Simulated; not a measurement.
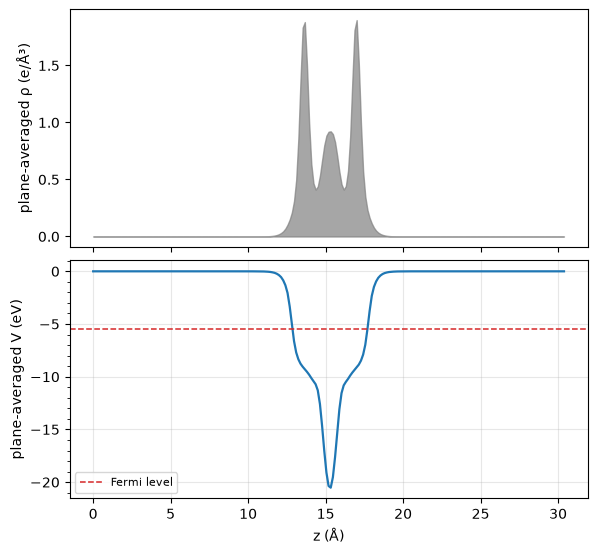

*TaSe₂. Plane average of the electrostatic potential energy of an electron and of the valence charge density (pseudo) across the slab.*

Computed without spin polarisation.

Theory: DFT r2SCAN, scalar-relativistic, plane waves, PAW.

Input

```
crystal:
  lattice:
    - [3.436, 0.0, 0.0]
    - [-1.718, 2.9756632874, 0.0]
    - [0.0, 0.0, 30.5200000006]
  atoms:
    - { symbol: Se, position: [0.6666666667, 0.3333333333, 0.2948885976] }
    - { symbol: Ta, position: [0.3333333333, 0.6666666667, 0.3499344692] }
    - { symbol: Se, position: [0.6666666667, 0.3333333333, 0.4049803408] }
  periodic: [true, true, false]
scf:
  occupations: { method: gaussian, width: 0.05 }
  n_extra_bands: 8
output:
  eigenvalues: true
  write_density: true
  write_potential: true
  elf: true
  volumetric_format: npy
kpoints:
  mp_grid: { grid: [16, 16, 1] }
hamiltonian:
  xc: r2scan
```

Command:

```sh
dft run input.yaml --threads 8 --pin off --max-ram 32768MiB --backend cpu --events-out ev --progress --plain --runs-dir out
```

Q: What is the work function?

A: The potential is flat in the vacuum, 5.51 eV above the Fermi level; this is the work function, the same on both faces.

Q: What are the slab's thickness and the vacuum gap?

A: The outermost nuclei are 3.4 Å apart, in 3 atomic planes; the rest of the cell's height, 27.2 Å, is vacuum.

The r2SCAN single point behind this (3 atoms in its input) took 15 s of wall time on 8 threads of Intel Xeon at 2.7 GHz, with a peak memory of 1.6 GiB. The host was shared, and the program was a development build.
